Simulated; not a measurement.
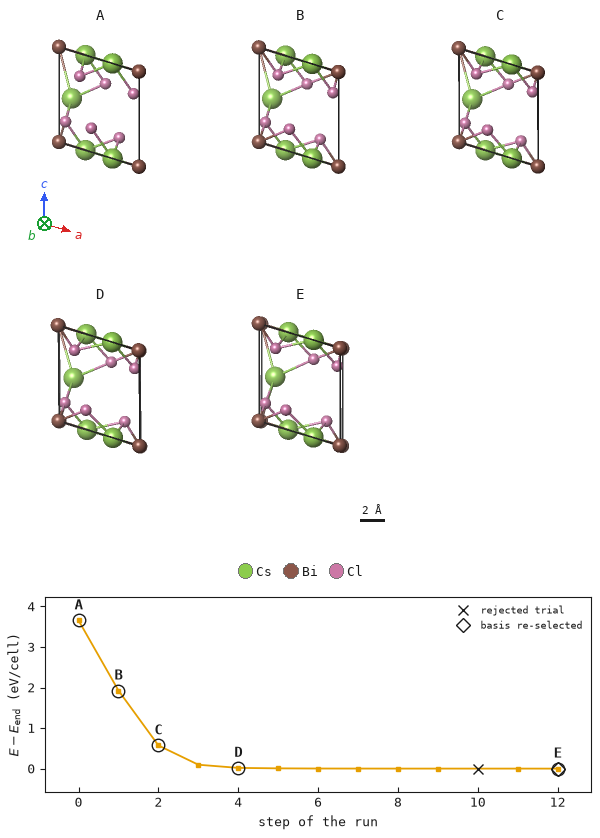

Frames of a relaxation of crystalline Cs$_{3}$BiCl$_{6}$ (built on the Li3ErBr6-5 type type), marked on the history of the run. Style: ball-and-stick. Shown: the cell of the calculation, along the b axis.

The calculation used an electronic-structure code, DFT, PBEsol, plane waves, PAW. Settings: plane-wave cutoff 420 eV; k-point mesh 4 × 4 × 4; occupations fermi dirac; smearing width 0.03 eV; no spin polarisation; cell and atoms relaxed; force threshold 0.01 eV/Å; at most 120 steps.

Q: Describe the path.

A: The largest moves relative to the cell, 0.66 Å, are those of Cl atoms. By element the largest moves are Cl 0.66 Å, Cs 0.19 Å, Bi 0.05 Å. The volume changes by +5.3 %, with a = b 8.083 → 8.072 Å (−0.1 %), c 8.084 → 8.288 Å (+2.5 %), α 99.7° → 99.8°, β 99.7° → 99.8°, γ 119.8° → 117.1°. Near-neighbour distances that change, for instance: Bi–Cl 3.271 → 2.709 Å, Bi–Cl 3.268 → 2.749 Å, Cl–Cs 3.384 → 3.812 Å, Cl–Cs 3.219 → 3.456 Å. Among the angles between lasting bonds that change: Cs–Cl–Cs 177.5° → 156.9°, Cs–Cl–Cs 174.2° → 156.4°, Cs–Cl–Cs 92.4° → 80.8°. The space group stays C2 (No. 5). Over 10 accepted moves (12 points after the start) the energy falls by 3.655 eV per cell of the calculation. The largest force component goes from 1.3 to 0.0026 eV/Å. Pressure: −1.50 GPa at the start and 0.01 GPa at the end. The line search rejected the trial step at point 10 of the run, counted from 0. The SCF was repeated once at an unchanged geometry on a basis and grid sized afresh for the cell, which shifted the energy by 0.6 meV per cell of the calculation at most. The run took 4.3 min on 4 threads of Arm Neoverse N1 (shared host), peak memory 1.1 GiB. From step 0 to 1: Cl atoms move most (0.19 Å), volume −1.8 %, energy −1.730 eV per cell of the calculation. From step 1 to 2: Cl atoms move most (0.19 Å), volume −2.1 %, energy −1.354 eV per cell of the calculation. From step 2 to 4: Cl atoms move most (0.23 Å), volume +6.5 %, energy −0.553 eV per cell of the calculation. From step 4 to 12: Cl atoms move most (0.10 Å), volume +2.7 %, energy −18.1 meV per cell of the calculation.

```tsv
step	E − E(0), meV/atom	largest force component, eV/Å	pressure, GPa	volume, Å³/atom	note
0	0.00	1.2581	-1.50	43.161	
1	-172.98	1.1863	-1.28	42.381	
2	-308.36	0.7636	-0.27	41.500	
3	-355.87	0.1347	1.03	41.899	
4	-363.67	0.1000	-0.05	44.217	
5	-364.82	0.0286	0.00	44.819	
6	-365.23	0.0126	0.00	45.093	
7	-365.33	0.0242	0.01	45.155	
8	-365.41	0.0033	0.00	45.330	
9	-365.41	0.0108	0.00	45.401	
10	-365.41	0.0234	0.00	45.483	rejected
11	-365.41	0.0026	0.00	45.428	
12	-365.48	0.0026	0.01	45.428	same geometry, new basis
```
